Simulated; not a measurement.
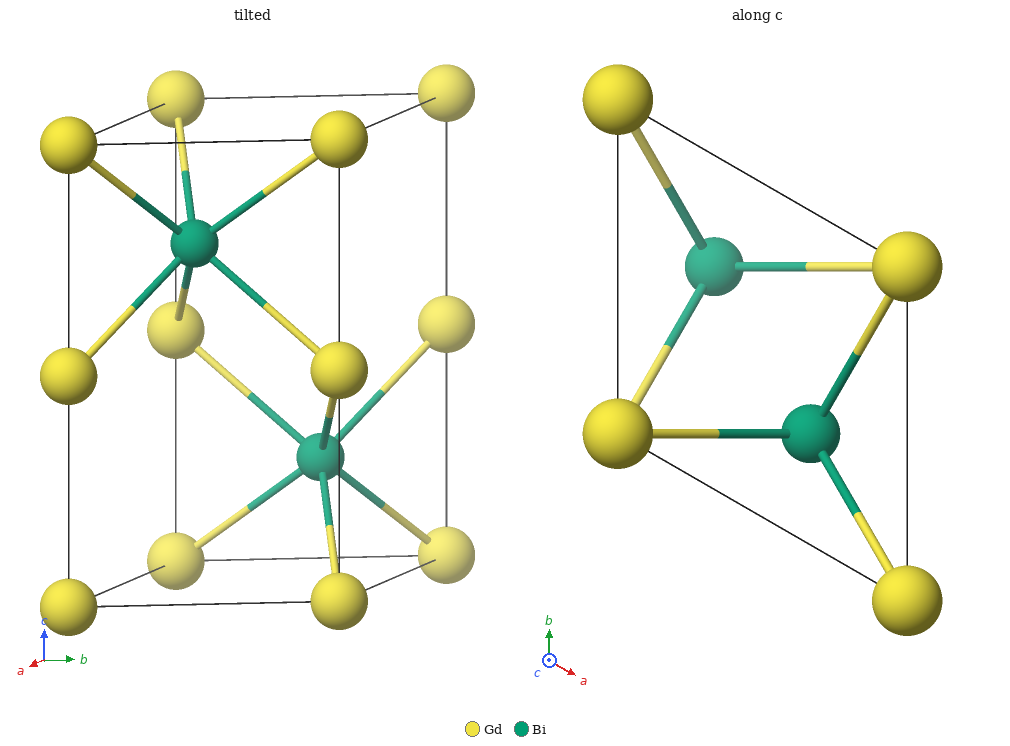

Shown here is a ball-and-stick view of the crystal, taken slightly off an axis and along the c axis. The lines enclose the conventional unit cell; boundary atoms appear with their images.

GdBi, nickel arsenide (NiAs) type, space group P6_3/mmc (No. 194), a = 4.493 Å, b = 4.493 Å, c = 7.748 Å, α = 90.00°, β = 90.00°, γ = 120.00°. Provenance: a structure type filled with these elements by a generator (whether the compound takes this form wasn't checked). Earlier steps of the study may have refined or changed the cell and positions. It was the input of a calculation with the program.

This one geometry was computed with an electronic-structure code (DFT, plane waves, PAW) at three levels of theory: LDA, r2SCAN and PBEsol.

### Which level gives the highest pressure at this volume, and what does that say about its equilibrium volume?

Highest: r2SCAN (-0.8 GPa), which points to the largest equilibrium volume. Lowest, with the smallest volume: LDA (-4.0 GPa). Levels within 0.5 GPa of each other can't be told apart.

### How does the band gap change with the level of theory?

All levels give a metal.

### Collect the results in a table.

| level | cutoff (eV) | k-mesh of the run's cell | gap (eV) | pressure (GPa) | absolute moment (μB/atom) |
| --- | --- | --- | --- | --- | --- |
| LDA | 420 | 8×8×6 | metal | -4.0 | 3.55 |
| r2SCAN | 500 | 8×8×6 | metal | -0.8 | 3.67 |
| PBEsol | 420 | 8×8×6 | metal | -2.4 | 3.57 |

Gaps are taken on the k-mesh, the band path or extra points of each run.

Wall time of the runs with 4 atoms in the input: PBEsol single point, 33 s; LDA single point, 37 s; r2SCAN single point, 1.8 min. They ran on 2 threads of Arm Neoverse N1. Launch command: `dft run input.yaml --threads 2 --pin off --max-ram 2662MiB --backend cpu --events-out ev --progress --plain --runs-dir out`. This isn't a like-for-like benchmark. The hosts were shared, so the times are rough. The program was a development build.
